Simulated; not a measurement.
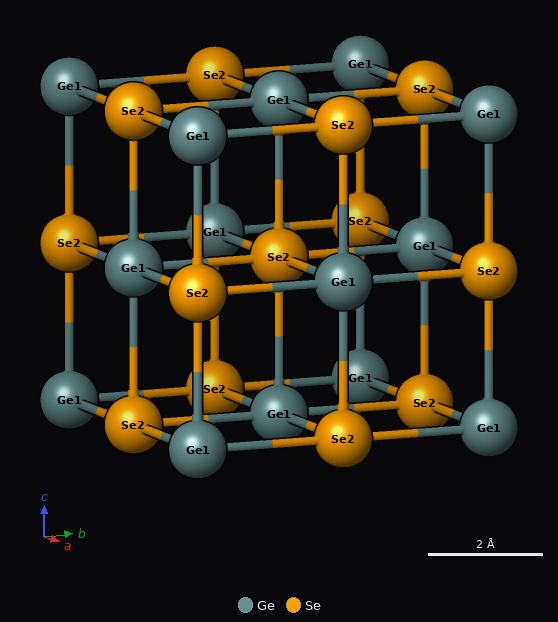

The structure as given in the input (ball-and-stick view of the cell 4 times as large as that of the calculation, set on its symmetry axes, seen slightly off an axis; atoms are numbered from 1 in the order of the input). An atom can appear more than once, as a periodic image. Near neighbours in the periodic cell (some may lie outside the picture): Ge has 6 Se at 2.81 Å; Se has 6 Ge at 2.81 Å.

**Single-point calculation, with input and output: GeSe**

The run: single-point calculation of GeSe (2 atoms in the cell). Method and program: DFT, r2SCAN with spin-orbit coupling, plane waves, PAW.

The structure was built on a prototype by a generator. The geometry comes from this level: r2SCAN (a point of a series of strains). Figures and captions count atoms from 1; the log counts them from 0 in places.

Log:
```
scf.n_extra_bands = 8 over 30 filled bands (N_el = 30.0): the run solves 38 bands
Engine: dft, x86_64-unknown-linux-gnu
Pseudopotentials: kind: paw_fr
Pseudopotential: Ge, paw_fr, valence charge 14, recommended cutoff 500 eV (meta_gga), Ge.paw#standard-fr
Pseudopotential: Se, paw_fr, valence charge 16, recommended cutoff 500 eV (meta_gga), Se.paw#standard-fr
Functional definition: r2SCAN
  parameter k0 = 0.174
  parameter k1 = 0.065
  parameter a1 = 4.9479
  exchange = r2scan_x(k0 = k0, k1 = k1, a1 = a1)
  correlation = r2scan_c
non-collinear run that drives no moment, with spin-orbit: no starting moment large enough to seed its density (crystal.atoms[].spin), no starting occupations that ask for one, no magnetisation constraint and no magnetic field, so the semilocal B_xc is pinned to zero
Crystal: 2 atoms, lattice volume = 44.418 Å³
Basis set: ecut = 500 eV, 1139 PW (Γ), exchange–correlation on 120×120×120 points (64 copies of the dense FFT grid, shifted against one another)
Bands: 38, of which v1, the nominal top of the filled ones, is band 30 counted from 1 (29 counted from 0)
Symmetry: 48 space group operations + 48 with time reversal
Magnetic group: BNS 225.117 (UNI 1619), of the structure as read, at distance tolerance 3.5e-5 Å
k-points: 29 of 512
Projection manifold: j_resolved (fully-relativistic pseudo-atomic orbitals)
Non-local potential: Ge, projectors of the file, l = 0: 2, l = 1: 4, l = 2: 6, l = 3: 2
Non-local potential: Se, projectors of the file, l = 0: 2, l = 1: 4, l = 2: 6, l = 3: 2
PAW form: soft (Blöchl's): semilocal exchange-correlation on the pseudo side does not see the compensation charge
PAW frozen core: Ge, regenerated for the run's functional (the file was generated under x = pbe(κ = 0.804, μ = 0.2195149727645171), c = pbe(β = 0.06672455060314922))
PAW frozen core: Se, regenerated for the run's functional (the file was generated under x = pbe(κ = 0.804, μ = 0.2195149727645171), c = pbe(β = 0.06672455060314922))
PAW one-centre angular grid: Ge, 590 points (default); XC on 269 of its mesh's 2687 points in the sphere
PAW one-centre angular grid: Se, 590 points (default); XC on 265 of its mesh's 2701 points in the sphere
Initial density: superposition of atomic densities (chi_scale 0.1, normalization cell, long waves kept (reshape's long-wave potential 0.00 eV rms))
Initial wavefunctions: pseudopotential atomic-orbital guess
Functional: x = r2scan, c = r2scan; τ floored in thin density (d = 2e-4 eV/Å³)
iter 1 solved again at ethr=1.13e-3 eV; its pass at ethr=3.10e-3 eV (dr2=3.38e-1 eV) is discarded
SCF iter   1: F=—  HF=-9775.350566 eV  |F-HF|=—  |Δ(HF+E_count)|=         —  Δρ=2.94e-2  dr2=3.37e-1  dr2_τ=1.75e-4  dr2_m=0.00e0 (ungated)  ethr=1.13e-3  |M|=0.00e0 ∫|m|=0.00e0 μB  |m|>n=0.0e0 m-floor=0.0e0 τ_xc=0.0e0  β_m=0.30  ⟨swp⟩=1.1  Hψ=3281  notcnv=0
preconditioner: auto → none  [insulator: Δε(μ)=0.217 eV  Ē_g=10.568 eV  σ=0.020 eV  W_gap=0.99  n_scr=14 (ndim 8)  ℏωp=17.6 eV  f_vac=0.000  D(μ)=0.01/eV (n_scr^D=0)  ε∞_Penn≈3.8]
SCF iter   2: F=—  HF=-9775.288732 eV  |F-HF|=—  |Δ(HF+E_count)|=   6.18e-2  Δρ=1.69e-2  dr2=8.12e-2  dr2_τ=1.88e-4  dr2_m=0.00e0 (ungated)  ethr=1.12e-3  |M|=0.00e0 ∫|m|=0.00e0 μB  |m|>n=0.0e0 m-floor=0.0e0 τ_xc=0.0e0  β_m=0.40  ⟨swp⟩=3.0  Hψ=952  notcnv=0
SCF iter   3: F=—  HF=-9775.283122 eV  |F-HF|=—  |Δ(HF+E_count)|=   5.61e-3  Δρ=7.28e-3  dr2=1.51e-2  dr2_τ=8.16e-5  dr2_m=0.00e0 (ungated)  ethr=2.71e-4  |M|=0.00e0 ∫|m|=0.00e0 μB  |m|>n=0.0e0 m-floor=0.0e0 τ_xc=0.0e0  β_m=0.54  ⟨swp⟩=3.0  Hψ=989  notcnv=0  defer=30
SCF iter   4: F=—  HF=-9775.285281 eV  |F-HF|=—  |Δ(HF+E_count)|=   2.16e-3  Δρ=8.85e-4  dr2=3.83e-4  dr2_τ=5.34e-6  dr2_m=0.00e0 (ungated)  ethr=5.03e-5  |M|=0.00e0 ∫|m|=0.00e0 μB  |m|>n=0.0e0 m-floor=0.0e0 τ_xc=0.0e0  β_m=0.52  ⟨swp⟩=3.2  Hψ=1078  notcnv=0  defer=30
SCF iter   5: F=—  HF=-9775.285422 eV  |F-HF|=—  |Δ(HF+E_count)|=   1.41e-4  Δρ=3.78e-4  dr2=2.21e-5  dr2_τ=1.73e-7  dr2_m=0.00e0 (ungated)  ethr=1.28e-6  |M|=0.00e0 ∫|m|=0.00e0 μB  |m|>n=0.0e0 m-floor=0.0e0 τ_xc=0.0e0  β_m=0.71  ⟨swp⟩=3.0  Hψ=972  notcnv=0  defer=30
SCF iter   6: F=—  HF=-9775.285421 eV  |F-HF|=—  |Δ(HF+E_count)|=   1.30e-6  Δρ=4.11e-5  dr2=4.14e-7  dr2_τ=5.12e-9  dr2_m=0.00e0 (ungated)  ethr=7.36e-8  |M|=0.00e0 ∫|m|=0.00e0 μB  |m|>n=0.0e0 m-floor=0.0e0 τ_xc=0.0e0  β_m=0.68  ⟨swp⟩=2.0  Hψ=686  notcnv=0  defer=30
SCF iter   7: F=-9775.285420 eV  HF=-9775.285420 eV  |F-HF|=3.97e-8  |Δ(HF+E_count)|=   2.67e-7  Δρ=9.63e-6  dr2=3.86e-8  dr2_τ=4.42e-10  dr2_m=0.00e0 (ungated)  ethr=3.33e-10  |M|=0.00e0 ∫|m|=0.00e0 μB  |m|>n=0.0e0 m-floor=0.0e0 τ_xc=0.0e0  ⟨swp⟩=9.7  Hψ=4349  notcnv=0
SCF 1 converged in 7 iterations: F = -9775.285420 eV  dr2 = 3.86e-8
  greatest PAW one-centre occupation: 0.999 electrons in one spin orbital (limit 2), on the Se atom at site 1 (counted from 0), in its partial waves of l = 2
```

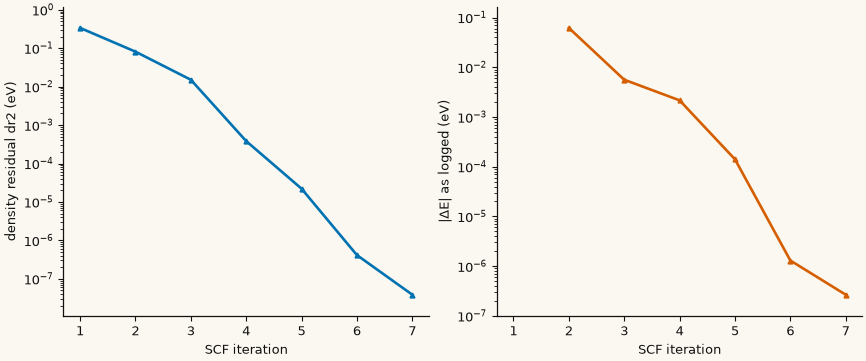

Convergence of the self-consistent field: density residual dr2 and size of the energy change against the SCF iteration. The residual falls at every step.

```
NSCF: frozen V_eff on 7 k-points
SCF converged after 7 iterations
Magnetization: |M| = 0.0000 μB,  M = (+0.0000, +0.0000, +0.0000) μB
Absolute magnetization: 0.0000 μB (∫|m|)
  site 0: m = (+0.0000, +0.0000, +0.0000) μB, |m| = 0.0000 μB  (R = 1.16 Å)
  site 1: m = (+0.0000, +0.0000, +0.0000) μB, |m| = 0.0000 μB  (R = 1.16 Å)
Free energy (F): -9775.285420 eV
Harris-Foulkes:  -9775.285420 eV  (|F-HF|=3.97e-8)
Internal energy: -9775.285032 eV  (E = F + TS)
E sigma→0 (E₀):  -9775.285226 eV
Entropy (-TS):   -0.000388 eV (-0.194 meV/atom)
Fermi energy:    9.776247 eV
--- Per-component energies (eV) ---
  E_band       = -528.154758
  E_kinetic    = 227.170015
  E_local      = -4548.095680  (includes V_loc(G=0)·N_el)
  E_nonlocal   = -180.178567
  E_hartree    = 2122.469273
  E_xc         = -166.900321
  E_vxc        = -173.144994  (∫ρ·V_xc dr)
  E_paw        = -3947.621115  (= ΣΔE_a)
  E_vpaw       = -107.974059  (= ΣTr[D̂ρ^β])
  E_aug_tail   = -0.000192  (compensation charges beyond the density's cutoff)
  E_vtau       = 9.123982  (kinetic-family band-sum trace: ∫τ·v_τ [+ j·A + Jᵃ·Aᵃ] dr)
  E_ewald      = -3279.310100
  E_core_change = -2.818345  (= ΣΔE_core)
  E_smearing   = -0.000388  (= −TS)
  E_closure    = -0.000000  (closes the sum)
  Σ components = -9775.285420   (vs F -9775.285420, Δ=0.00e0)
--- Forces (eV/Å), atoms counted from 1 ---
  atom   1  Ge     0.00000000    -0.00000000     0.00000000
  atom   2  Se    -0.00000000     0.00000000    -0.00000000
  max |Σ_I F_I| component: 1.84e-30 eV/Å
--- Stress (GPa, compression-positive) ---
       -0.048949       0.000000       0.000000
        0.000000      -0.048949      -0.000000
        0.000000       0.000000      -0.048949
  P = ⅓ Tr σ = -0.0489 GPa (-0.489 kbar)
--- Band table (eV; the first three rows and the last of 29) ---
  k-point 0: bands = ["-39.9886", "-39.9886", "-39.9886", "-39.9886", "-39.0930", "-39.0930", "-39.0930", "-39.0930", "-39.0909", "-39.0909", "-16.7113", "-16.7113", "-16.7113", "-16.7113", "-16.1267", "-16.1267", "-16.1267", "-16.1267", "-16.1236", "-16.1236", "-6.0553", "-6.0553", "4.0094", "4.0094", "6.7132", "6.7132", "7.0985", "7.0985", "7.0985", "7.0985", "13.5430", "13.5430", "13.9361", "13.9361", "13.9361", "13.9361", "15.9543", "15.9543"]
  k-point 1: bands = ["-39.9886", "-39.9886", "-39.9885", "-39.9885", "-39.0930", "-39.0930", "-39.0930", "-39.0930", "-39.0908", "-39.0908", "-16.7114", "-16.7114", "-16.7110", "-16.7110", "-16.1271", "-16.1271", "-16.1264", "-16.1264", "-16.1231", "-16.1231", "-5.8939", "-5.8939", "3.1508", "3.1508", "6.8217", "6.8217", "7.1120", "7.1120", "7.6067", "7.6067", "12.7746", "12.7746", "13.0730", "13.0730", "13.1510", "13.1510", "15.9853", "15.9853"]
  k-point 2: bands = ["-39.9886", "-39.9886", "-39.9885", "-39.9885", "-39.0930", "-39.0930", "-39.0929", "-39.0929", "-39.0907", "-39.0907", "-16.7116", "-16.7116", "-16.7103", "-16.7103", "-16.1281", "-16.1281", "-16.1256", "-16.1256", "-16.1220", "-16.1220", "-5.4418", "-5.4418", "1.6055", "1.6055", "6.9104", "6.9104", "7.1752", "7.1752", "8.4440", "8.4440", "11.4766", "11.4766", "11.7054", "11.7054", "11.8411", "11.8411", "16.5452", "16.5452"]
  k-point 28: bands = ["-39.9884", "-39.9884", "-39.9884", "-39.9884", "-39.0929", "-39.0929", "-39.0928", "-39.0928", "-39.0906", "-39.0906", "-16.7114", "-16.7114", "-16.7100", "-16.7100", "-16.1298", "-16.1298", "-16.1258", "-16.1258", "-16.1193", "-16.1193", "-4.0634", "-4.0634", "0.8298", "0.8298", "3.7154", "3.7154", "3.8006", "3.8006", "8.4910", "8.4910", "10.7376", "10.7376", "15.3596", "15.3596", "15.4898", "15.4898", "17.1536", "17.1536"]
```

File v_z.tsv:
```
# z_ang	v_es[eV]	v_tot[eV]	b_x[eV]	b_y[eV]	b_z[eV]
# format = dft-planar-average/11
# xc	r2scan
# density_cutoff_ev	2000
# datasets	Ge=:simpson_from_first_knot:soft:shift=0	Se=:simpson_from_first_knot:soft:shift=0
# lattice	0.000000000	2.810890565	2.810890565
# lattice	2.810890565	0.000000000	2.810890565
# lattice	2.810890565	2.810890565	0.000000000
# sites	2
# site	32	0.000000000	0.000000000	0.000000000
# site	34	2.810890565	2.810890565	2.810890565
0.000000	3.735717e0	-6.057198e0	0.000000e0	0.000000e0	0.000000e0
0.132507	3.859118e0	-5.987605e0	0.000000e0	0.000000e0	0.000000e0
0.265013	4.209477e0	-5.748007e0	0.000000e0	0.000000e0	0.000000e0
0.397520	4.732650e0	-5.329314e0	0.000000e0	0.000000e0	0.000000e0
0.530027	5.350559e0	-4.795385e0	0.000000e0	0.000000e0	0.000000e0
0.662533	5.980835e0	-4.237355e0	0.000000e0	0.000000e0	0.000000e0
0.795040	6.495959e0	-3.796349e0	0.000000e0	0.000000e0	0.000000e0
0.927547	6.774978e0	-3.581737e0	0.000000e0	0.000000e0	0.000000e0
1.060053	6.832406e0	-3.598717e0	0.000000e0	0.000000e0	0.000000e0
1.192560	6.768951e0	-3.778515e0	0.000000e0	0.000000e0	0.000000e0
1.325067	6.702300e0	-3.947847e0	0.000000e0	0.000000e0	0.000000e0
1.457573	6.699365e0	-4.012744e0	0.000000e0	0.000000e0	0.000000e0
1.590080	6.734316e0	-4.053102e0	0.000000e0	0.000000e0	0.000000e0
1.722586	6.771153e0	-4.110342e0	0.000000e0	0.000000e0	0.000000e0
1.855093	6.796776e0	-4.163334e0	0.000000e0	0.000000e0	0.000000e0
1.987600	6.805927e0	-4.186729e0	0.000000e0	0.000000e0	0.000000e0
2.120106	6.796776e0	-4.163334e0	0.000000e0	0.000000e0	0.000000e0
2.252613	6.771153e0	-4.110342e0	0.000000e0	0.000000e0	0.000000e0
2.385120	6.734316e0	-4.053102e0	0.000000e0	0.000000e0	0.000000e0
2.517626	6.699365e0	-4.012744e0	0.000000e0	0.000000e0	0.000000e0
2.650133	6.702300e0	-3.947847e0	0.000000e0	0.000000e0	0.000000e0
2.782640	6.768951e0	-3.778515e0	0.000000e0	0.000000e0	0.000000e0
2.915146	6.832406e0	-3.598717e0	0.000000e0	0.000000e0	0.000000e0
3.047653	6.774978e0	-3.581737e0	0.000000e0	0.000000e0	0.000000e0
3.180160	6.495959e0	-3.796349e0	0.000000e0	0.000000e0	0.000000e0
3.312666	5.980835e0	-4.237355e0	0.000000e0	0.000000e0	0.000000e0
3.445173	5.350559e0	-4.795385e0	0.000000e0	0.000000e0	0.000000e0
3.577680	4.732650e0	-5.329314e0	0.000000e0	0.000000e0	0.000000e0
3.710186	4.209477e0	-5.748007e0	0.000000e0	0.000000e0	0.000000e0
3.842693	3.859118e0	-5.987605e0	0.000000e0	0.000000e0	0.000000e0
```

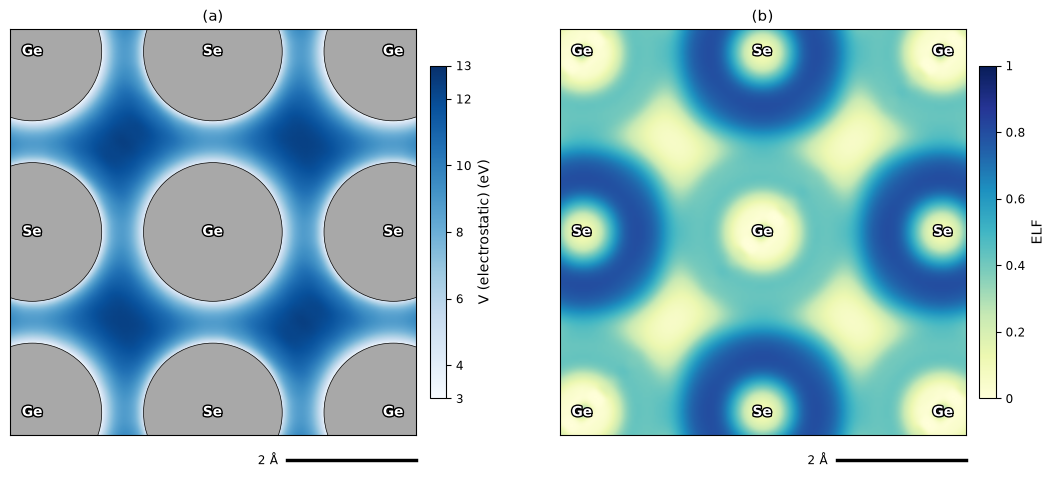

(a) electrostatic potential energy of an electron; (b) ELF on the (100) plane of the conventional cell. Grey discs, where drawn, cover atomic cores. The section cuts through Ge and Se sites. Ge–Se (2.81 Å): the ELF is about 0.50 at the midpoint. Outside the cores the potential energy rises away from the atoms and is highest about 2.0 Å from the nearest atoms; outside the discs it spans about 9 eV, and its zero is arbitrary. Core electrons are frozen (PAW), so the fields are smoothed inside the atomic spheres.

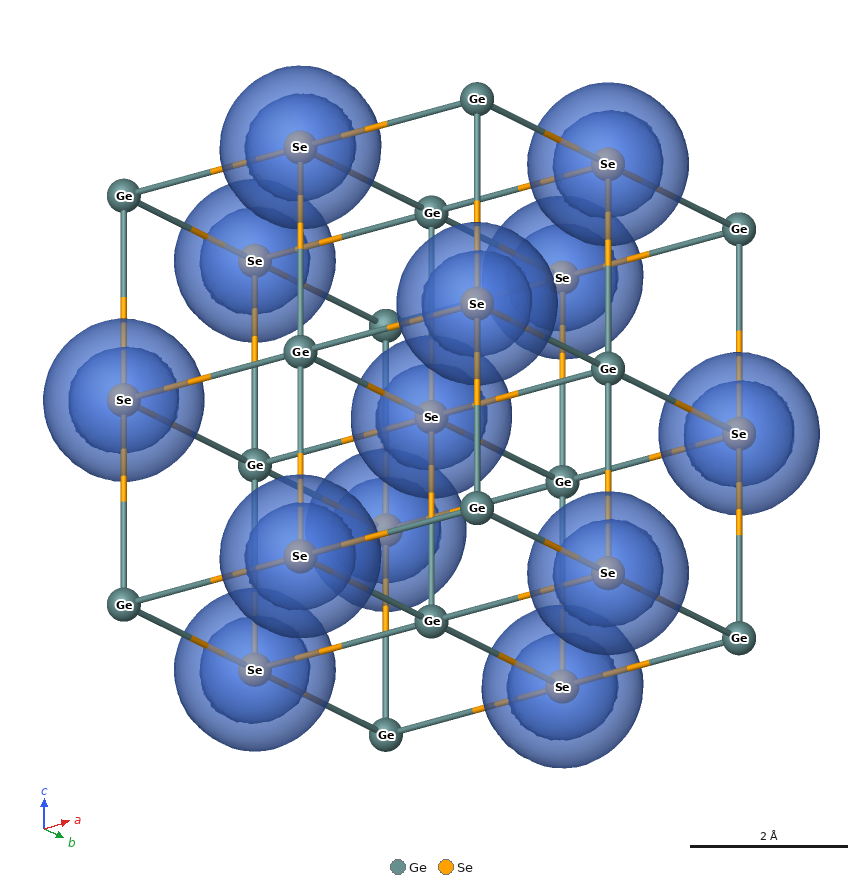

Isosurface of the electron localisation function at 0.75 (blue), seen at an oblique angle. Core shells and regions of very low density are left out. Sticks mark near contacts. The outline is the cell set on symmetry axes. Along the contacts the grid gives the following. Ge–Se (2.81 Å): the ELF is about 0.50 at the midpoint.

This output came from the following input.

Input file:
```yaml
crystal:
  lattice:
    - [0.0, 2.8108905654, 2.8108905654]
    - [2.8108905654, 0.0, 2.8108905654]
    - [2.8108905654, 2.8108905654, 0.0]
  atoms:
    - { symbol: Ge, position: [0.0, 0.0, 0.0] }
    - { symbol: Se, position: [0.5, 0.5, 0.5] }
kpoints:
  mp_grid: { grid: [8, 8, 8] }
  band_path:
    path:
      - [0.0, 0.0, 0.0]
      - [0.5, 0.0, 0.5]
      - [0.625, 0.25, 0.625]
      - [0.375, 0.375, 0.75]
      - [0.5, 0.5, 0.5]
      - [0.5, 0.25, 0.75]
      - [-0.018229, -0.010986, 0.490723]
    npoints: 1
hamiltonian:
  xc: r2scan
scf:
  occupations: { method: fermi_dirac, width: 0.02 }
  n_extra_bands: 8
magnetization:
  noncollinear: true
  spin_orbit: true
output:
  forces: true
  stress: true
  eigenvalues: true
  write_density: true
  write_potential: true
  elf: true
  volumetric_format: npy
```

Summary:

```csv
quantity,value
outcome,converged
space group (tolerance 0.01 Å),Fm-3m (225)
electrons treated,30
free energy,−9775.2854 eV
Fermi energy,9.776 eV
band gap,0.03 eV
net moment of the cell,0.00 μB
integrated absolute moment,0.00 μB
pressure,−0.05 GPa
largest force (length of the vector),under 0.001 eV/Å
hardware,"1 × NVIDIA H100 80GB HBM3, 2 threads of AMD EPYC (Zen 3), 1656 GiB of memory available, shared host"
wall time,9.4 s (CPU time 10 s)
peak memory,1.3 GiB
```
